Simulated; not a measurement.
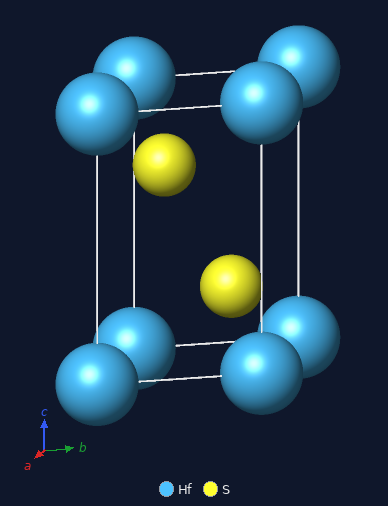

Drawn in the spheres-only manner and seen slightly off an axis. The box is the simulation cell; atoms on or close to its faces, edges and corners are drawn wherever they repeat.

Input for the calculation:
```yaml
crystal:
  lattice:
    - [3.6302959585, 0.0, 0.0]
    - [-1.8151479792, 3.1439285233, 0.0]
    - [0.0, 0.0, 5.8195745691]
  atoms:
    - { symbol: Hf, position: [0.0, 0.0, 0.0] }
    - { symbol: S, position: [0.3333333333, 0.6666666667, 0.2467523507] }
    - { symbol: S, position: [0.6666666667, 0.3333333333, 0.7532476493] }
kpoints:
  mp_grid: { grid: [6, 6, 4] }
  band_path:
    path:
      - [0.0, 0.0, 0.0]
      - [0.5, 0.0, 0.0]
      - [0.3333333333, 0.3333333333, 0.0]
      - [0.0, 0.0, 0.5]
      - [0.5, 0.0, 0.5]
      - [0.3333333333, 0.3333333333, 0.5]
      - [0.0, 0.25, 0.25]
      - [-0.078125, 0.036458, 0.0]
      - [0.0, 0.5, 0.5]
    npoints: 1
hamiltonian:
  xc: hse06
scf:
  occupations: { method: fixed }
  n_extra_bands: 4
output:
  forces: true
  stress: true
  eigenvalues: true
```

Results below were computed with DFT, HSE06, plane waves, PAW; the settings were plane waves up to 420 eV, a 6×6×4 sampling of the Brillouin zone, no spin polarisation.

Metal or not?

Answer. A semiconductor at this level, with a gap of 1.80 eV, indirect; the smallest direct gap is 2.80 eV.

Give the pressure and its sign.

Answer. The computed pressure is 1.5 GPa (compressed: it would expand).

It goes back to a structure type filled with these elements by a generator (whether the compound takes this form wasn't checked). The cell was then strained or its atoms displaced on purpose. It went into a calculation with the program.

The HSE06 single point behind this (3 atoms in its input) took 45 s of wall time on one NVIDIA H100 GPU, with 2 threads of AMD EPYC 7R13 (Zen 3). The host was shared with other jobs. The program was a development build.
